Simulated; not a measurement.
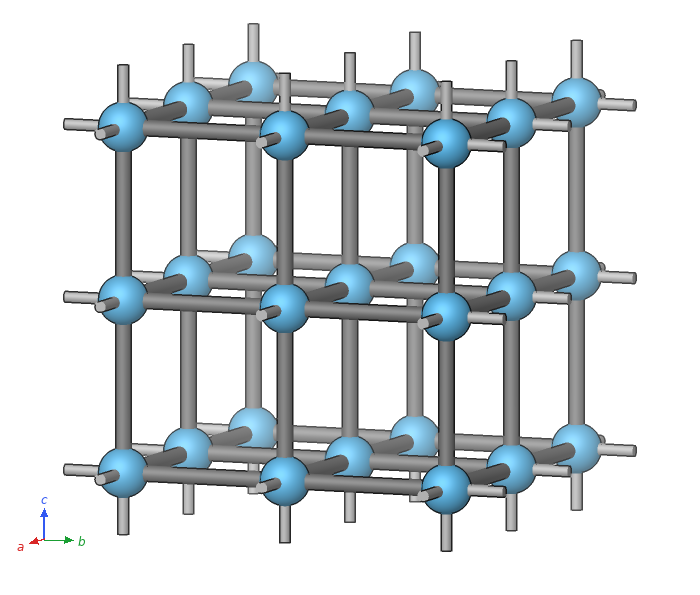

A cut-out of a periodic net derived from a crystal structure. Nodes are coloured by topological kind. Short stubs are edges that leave the cut-out.

Describe the net.

A uninodal 6-connected, three-periodic net. It is the pcu net, known from NaCl, ReO3 and the B-X framework of perovskite.

Give point symbol and coordination sequence.

4^12.6^3, sequence 6, 18, 38, 66, 102, 146.

Where the net comes from. System Os (space group Pm-3m, No. 221); source of the atomic positions: the end point of a relaxation with DFT, PBE, plane waves (420 eV) with PAW, scalar-relativistic; the starting structure was generated, so it need not be a known form of this composition. Bonds are taken as Os–Os below 2.9 Å. The graph is simplified in the usual way: terminal and isolated atoms are pruned, two-connected atoms become edges. Os is a 6-connected node.

Run time: the PBE relaxation behind this needed 10 s on one thread of Intel Xeon Platinum 8259CL (Skylake/Cascade Lake). The host was shared, so the time is rough. The program was a development build.
